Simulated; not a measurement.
## NiS2: Wannier-function calculation

System: NiS2 (Fm-3m, 3 atoms in the cell).
Method: maximally localised Wannier functions of r2SCAN bands, plane waves, PAW, no spin polarisation.

The structure was built on a prototype by a generator. The geometry comes from this level: r2SCAN. It belongs to a series of runs on one base structure; here: anion p.

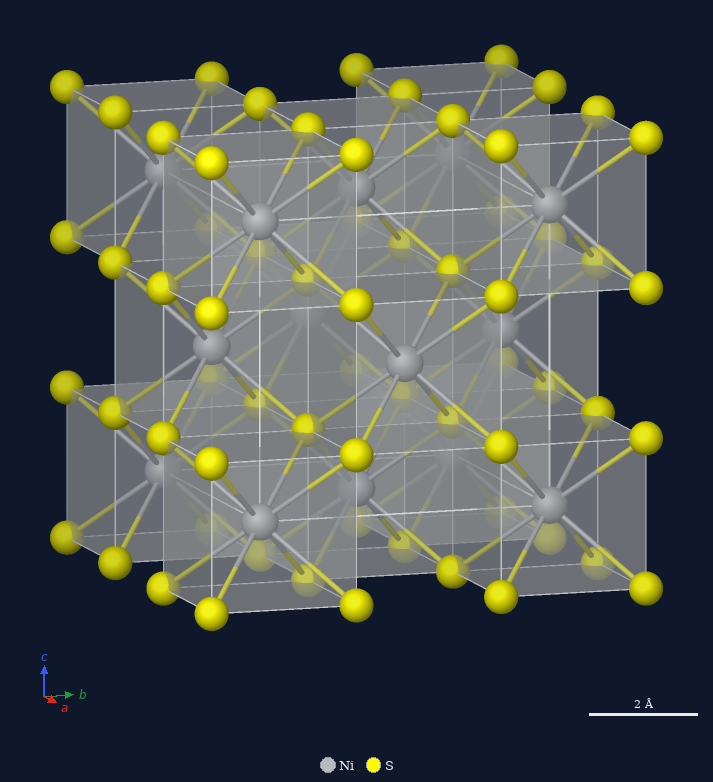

Figure 1. The input geometry (polyhedral view of the cell 4 times as large as that of the calculation, set on its symmetry axes, seen slightly off an axis; polyhedra are completed across the faces of the cell).

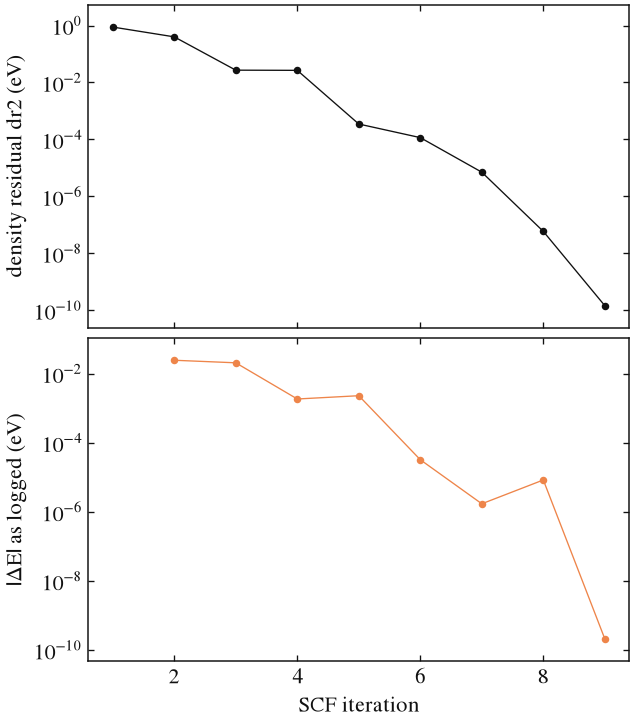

Figure 2. Convergence of the self-consistent field: density residual dr2 and size of the energy change against the SCF iteration. The residual falls at every step.

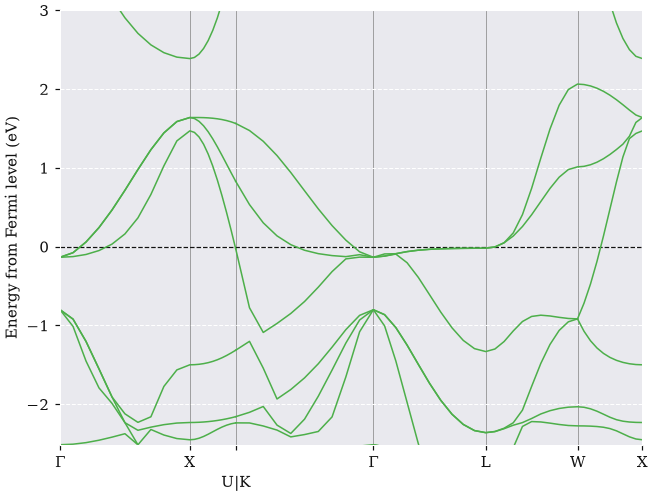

Figure 3. Band structure along Γ–X–U|K–Γ–L–W–X, with energies from the Fermi level. Bands cross the Fermi level: a metal at this level of theory.

The input that produced these results follows, with the program's output.

**The input**
```yaml
crystal:
  lattice:
    - [0.0, 2.8396653299, 2.8396653299]
    - [2.8396653299, 0.0, 2.8396653299]
    - [2.8396653299, 2.8396653299, 0.0]
  atoms:
    - { symbol: Ni, position: [0.0, 0.0, 0.0] }
    - { symbol: S, position: [0.25, 0.25, 0.25] }
    - { symbol: S, position: [0.75, 0.75, 0.75] }
kpoints:
  mp_grid: { grid: [6, 6, 6] }
  band_path:
    path:
      - [[0.0, 0.0, 0.0], [0.5, 4.373744046354e-35, 0.5], [0.625, 0.25, 0.625]]
      - [[0.375, 0.375, 0.75], [0.0, 0.0, 0.0], [0.5, 0.5, 0.5], [0.5, 0.25, 0.75], [0.5, 4.373744046354e-35, 0.5]]
    npoints: 10
hamiltonian:
  xc: r2scan
scf:
  occupations: { method: fermi_dirac, width: 0.02 }
  n_extra_bands: 6
output:
  forces: false
  stress: false
  eigenvalues: true
  wannier:
    kmesh: [6, 6, 6]
    projections: [{ species: S, l: p, shell: 3 }]
    minimise: true
    write_hr: true
    conv_tol: 1.0e-08
    max_iter: 3000
```

**File wannier.win**
```
! dft wannier90 interface
! projections by site (counted from 0) and shell: 1 3P, 2 3P
! states of the run's bands (counted from 1): combinations of 7-17
! their least projectability: 0.5814
num_bands = 6
num_wann  = 6
num_iter  = 2000
conv_tol = 1e-8
conv_window = 5
guiding_centres = true
write_hr = true

begin unit_cell_cart
Ang
                      0.0             2.8396653299             2.8396653299
             2.8396653299                      0.0             2.8396653299
             2.8396653299             2.8396653299                      0.0
end unit_cell_cart

begin atoms_frac
Ni                       0.0                      0.0                      0.0
S                       0.25                     0.25                     0.25
S                       0.75                     0.75                     0.75
end atoms_frac

mp_grid = 6 6 6
```

Launch command:
```bash
dft run input.yaml --threads 4 --pin off --max-ram 3686MiB --backend cpu --events-out ev --progress --plain --runs-dir out
```

**What the program printed**
```
scf.n_extra_bands = 6 over 15 filled bands (N_el = 30.0): the run solves 21 bands
Engine: dft, aarch64-unknown-linux-gnu
Pseudopotentials: kind: paw
Pseudopotential: Ni, paw, valence charge 18, recommended cutoff 500 eV (meta_gga), Ni.paw
Pseudopotential: S, paw, valence charge 6, recommended cutoff 500 eV (meta_gga), S.paw
Functional definition: r2SCAN
  parameter k0 = 0.174
  parameter k1 = 0.065
  parameter a1 = 4.9479
  exchange = r2scan_x(k0 = k0, k1 = k1, a1 = a1)
  correlation = r2scan_c
Crystal: 3 atoms, lattice volume = 45.796 Å³
Basis set: ecut = 500 eV, 1211 PW (Γ), exchange–correlation on 120×120×120 points (64 copies of the dense FFT grid, shifted against one another)
Bands: 21, of which v1, the nominal top of the filled ones, is band 15 counted from 1 (14 counted from 0)
Symmetry: 48 space group operations
Space group: Fm-3m (ITA 225), of the structure as read, at distance tolerance 3.6e-5 Å
k-points: 16 of 216
Non-local potential: Ni, projectors of the file, l = 0: 3, l = 1: 2, l = 2: 3, l = 3: 1
Non-local potential: S, projectors of the file, l = 0: 2, l = 1: 2, l = 2: 2
PAW form: soft (Blöchl's): semilocal exchange-correlation on the pseudo side does not see the compensation charge
PAW frozen core: Ni, regenerated for the run's functional (the file was generated under x = pbe(κ = 0.804, μ = 0.2195149727645171), c = pbe(β = 0.06672455060314922))
PAW frozen core: S, regenerated for the run's functional (the file was generated under x = pbe(κ = 0.804, μ = 0.2195149727645171), c = pbe(β = 0.06672455060314922))
PAW one-centre angular grid: Ni, 590 points (default); XC on 160 Gauss nodes
PAW one-centre angular grid: S, 302 points (default); XC on 160 Gauss nodes
Initial density: superposition of atomic densities (neutral atoms: chi_scale 0, normalization atom), corrected by the library's trained network
Initial wavefunctions: pseudopotential atomic-orbital guess
Functional: x = r2scan, c = r2scan; τ floored in thin density (d = 2e-4 eV/Å³)
SCF iter   1: F=—  HF=-7656.180473 eV  |F-HF|=—  |Δ(HF+E_count)|=         —  Δρ=4.72e-2  dr2=8.84e-1  dr2_τ=5.30e-2  ethr=1.77e-3  ⟨swp⟩=6.1  Hψ=1689  notcnv=0
preconditioner: auto → LDOS  [insulator: Δε(μ)=0.071 eV  Ē_g=10.651 eV  σ=0.020 eV  W_gap=0.71  n_scr=14 (ndim 8)  ℏωp=25.7 eV  f_vac=0.021  D(μ)=4.00/eV (n_scr^D=58)  ε∞_Penn≈6.8  β→1.0]
SCF iter   2: F=—  HF=-7656.204739 eV  |F-HF|=—  |Δ(HF+E_count)|=   2.43e-2  Δρ=3.21e-2  dr2=4.00e-1  dr2_τ=2.14e-3  ethr=1.77e-3  ⟨swp⟩=2.0  Hψ=534  notcnv=0  defer=15
SCF iter   3: F=—  HF=-7656.184207 eV  |F-HF|=—  |Δ(HF+E_count)|=   2.05e-2  Δρ=1.08e-2  dr2=2.71e-2  dr2_τ=2.12e-4  ethr=1.33e-3  ⟨swp⟩=2.1  Hψ=428  notcnv=0  defer=16
SCF iter   4: F=—  HF=-7656.182362 eV  |F-HF|=—  |Δ(HF+E_count)|=   1.84e-3  Δρ=9.13e-3  dr2=2.67e-2  dr2_τ=8.06e-5  ethr=9.02e-5  ⟨swp⟩=2.2  Hψ=766  notcnv=0  defer=15
SCF iter   5: F=—  HF=-7656.180068 eV  |F-HF|=—  |Δ(HF+E_count)|=   2.29e-3  Δρ=1.24e-3  dr2=3.48e-4  dr2_τ=3.09e-5  ethr=8.91e-5  ⟨swp⟩=1.9  Hψ=381  notcnv=0  defer=15
SCF iter   6: F=—  HF=-7656.180100 eV  |F-HF|=—  |Δ(HF+E_count)|=   3.22e-5  Δρ=6.74e-4  dr2=1.16e-4  dr2_τ=1.24e-6  ethr=1.16e-6  ⟨swp⟩=2.4  Hψ=484  notcnv=0  defer=15
SCF iter   7: F=—  HF=-7656.180099 eV  |F-HF|=—  |Δ(HF+E_count)|=   1.71e-6  Δρ=1.67e-4  dr2=7.10e-6  dr2_τ=6.01e-8  ethr=3.88e-7  ⟨swp⟩=1.9  Hψ=414  notcnv=0  defer=15
SCF iter   8: F=—  HF=-7656.180090 eV  |F-HF|=—  |Δ(HF+E_count)|=   8.35e-6  Δρ=1.35e-5  dr2=5.92e-8  dr2_τ=1.40e-9  ethr=3.33e-10  ⟨swp⟩=5.2  Hψ=1303  notcnv=0
SCF iter   9: F=-7656.180090 eV  HF=-7656.180090 eV  |F-HF|=2.64e-11  |Δ(HF+E_count)|=  2.11e-10  Δρ=5.07e-7  dr2=1.46e-10  dr2_τ=5.06e-12  ethr=1.97e-10  ⟨swp⟩=1.1  Hψ=736  notcnv=0
SCF 1 converged in 9 iterations: F = -7656.180090 eV  dr2 = 1.46e-10
  greatest PAW one-centre occupation: 1.001 electrons in one spin orbital (limit 2), on the Ni atom at site 0 (counted from 0), in its partial waves of l = 1
NSCF: frozen V_eff on 62 k-points
NSCF: frozen V_eff on 19 k-points
the Wannier pass solved 19 of the 216 points of its mesh, and has the states at the others by symmetry: states obtained by the crystal's operations at points that were solved too leave a residual of 3.85e-13 eV (read by the count's bands and the next), within 4.17e-6 eV
NSCF: frozen V_eff on 19 k-points
the Wannier pass solved 19 of the 216 points of its mesh, and has the states at the others by symmetry: states obtained by the crystal's operations at points that were solved too leave a residual of 3.90e-13 eV (read by the count's bands and the next), within 4.17e-6 eV
SCF converged after 9 iterations
Free energy (F): -7656.180090 eV
Harris-Foulkes:  -7656.180090 eV  (|F-HF|=2.64e-11)
Internal energy: -7656.171992 eV  (E = F + TS)
E sigma→0 (E₀):  -7656.176041 eV
Entropy (-TS):   -0.008098 eV (-2.699 meV/atom)
Fermi energy:    10.792340 eV
--- Per-component energies (eV) ---
  E_band       = -408.836401
  E_kinetic    = 491.516295
  E_local      = -5028.625360  (includes V_loc(G=0)·N_el)
  E_nonlocal   = 705.479612
  E_hartree    = 2143.598848
  E_xc         = -259.494339
  E_vxc        = -302.044748  (∫ρ·V_xc dr)
  E_paw        = -2867.789316  (= ΣΔE_a)
  E_vpaw       = -579.557964  (= ΣTr[D̂ρ^β])
  E_aug_tail   = 0.000234  (compensation charges beyond the density's cutoff)
  E_vtau       = 17.197387  (kinetic-family band-sum trace: ∫τ·v_τ [+ j·A + Jᵃ·Aᵃ] dr)
  E_ewald      = -2840.338365
  E_core_change = -0.519602  (= ΣΔE_core)
  E_smearing   = -0.008098  (= −TS)
  E_closure    = 0.000000  (closes the sum)
  Σ components = -7656.180090   (vs F -7656.180090, Δ=0.00e0)
--- Band table (eV; the first three rows and the last of 16) ---
  k-point 0: bands = ["-96.5371", "-55.4716", "-55.4716", "-55.4716", "-6.2702", "-0.4117", "4.8287", "4.8287", "4.8287", "8.2780", "8.2780", "9.9912", "9.9912", "9.9912", "10.6571", "10.6571", "10.6571", "14.7852", "14.7852", "14.7852", "16.8904"]
  k-point 1: bands = ["-96.5371", "-55.4717", "-55.4716", "-55.4716", "-5.9749", "-1.0504", "4.9782", "4.9782", "5.4687", "8.0087", "8.0087", "8.6384", "9.4622", "9.4622", "10.5321", "10.7358", "10.7358", "15.3061", "15.5724", "15.5724", "18.1731"]
  k-point 2: bands = ["-96.5371", "-55.4719", "-55.4716", "-55.4716", "-5.1312", "-2.3958", "5.3866", "5.3866", "6.4026", "7.3309", "7.3806", "7.3806", "8.7185", "8.7185", "9.8240", "10.7673", "10.7673", "16.4449", "17.5168", "17.5168", "19.9257"]
  k-point 15: bands = ["-96.5371", "-55.4720", "-55.4719", "-55.4718", "-3.8599", "-3.0435", "2.6560", "3.7778", "5.5851", "7.3070", "7.7811", "8.5064", "8.6913", "9.4807", "10.7087", "11.8772", "12.7907", "14.4117", "17.8709", "19.8642", "21.0593"]
Wannier search: line search 1 of at most 3000: gauge-dependent spread (as the search counts it) 0.4502128 Å², largest recent change 6.1e-2 Å² and fall left 3.0e-5 Å² against conv_tol 1.0e-8 Å², 0 stops escaped
```

**File wannier.spreads.toml**
```
omega_i_ang2 = 18.45235496931646
omega_d_ang2 = 0.009991437556835596
omega_od_ang2 = 0.44018744394825937
omega_total_ang2 = 18.902533850821555
least_projectability = 0.5813775051788569
b_vectors_match_mmn = true
n_iter = 8
converged = true
rejected_fitted_steps = 0

[[wannier]]
r = [4.259497994847976, 4.25949799485492, 4.259497994850453]
spread = 3.150422308406995

[[wannier]]
r = [1.4198326649584632, 1.4198326649379798, 1.4198326649555528]
spread = 3.150422308436525

[[wannier]]
r = [4.259497994841869, 4.259497994842139, 4.2594979948564]
spread = 3.150422308466325

[[wannier]]
r = [1.41983266496419, 1.4198326649443398, 1.4198326649469202]
spread = 3.1504223084714145

[[wannier]]
r = [4.2594979948375835, 4.259497994838389, 4.259497994848949]
spread = 3.1504223085091994

[[wannier]]
r = [1.4198326649586577, 1.419832664953801, 1.4198326649260304]
spread = 3.1504223085316756

[[curvature_check]]
after_line_search = 8
omega_tilde_before_ang2 = 0.45017888150509494
krylov_steps = 36
lowest_ritz_value_ang2 = 0.00032182207375357956
residual_ang2 = 3.7137562415264535e-12
settled = true
outcome = "no-negative-curvature"
```

**Results in brief**

- outcome: converged
- space group (tolerance 0.01 Å): Fm-3m (225)
- electrons treated: 30
- free energy: −7656.1801 eV
- total spread of the Wannier functions: 18.903 Å²
- Fermi energy: 10.792 eV
- band gap: none (metallic)
- hardware: 4 threads of Arm Neoverse V1, 24 GiB of memory available, shared host
- wall time: 3.8 s (CPU time 12 s)
- peak memory: 0.45 GiB

**Notes**

The run has no spin polarisation, so a magnetic state may lie lower.
